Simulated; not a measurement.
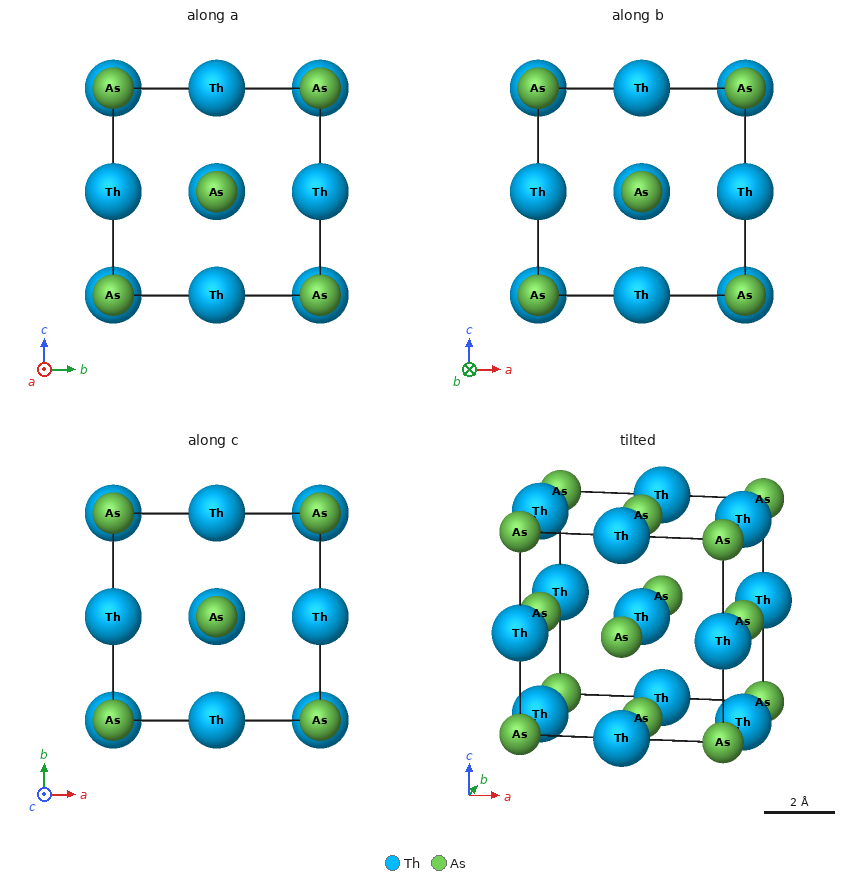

We look at a spheres-only model of the crystal along the a axis, along the b axis, along the c axis and slightly off an axis. The conventional unit cell is drawn as a box.

Lattice parameters: a = 5.984 Å, b = 5.984 Å, c = 5.984 Å, α = 90.00°, β = 90.00°, γ = 90.00°.

Express the structure as a table of Wyckoff sites.

Space group Fm-3m (No. 225).
```
atom  site       x       y       z
  Th    4b  0.5000  0.0000  0.0000
  As    4a  0.0000  0.0000  0.0000
```

The cell started as a structure type known for this compound. The cell was then set to another volume. It went into a calculation with the program.

A run of the HSE06 single point behind this (2 atoms in its input) took 25 s (wall time) on 4 threads of Arm Neoverse V1, with a peak memory of 1.9 GiB. The host was shared, so the time is rough. The program was a development build.
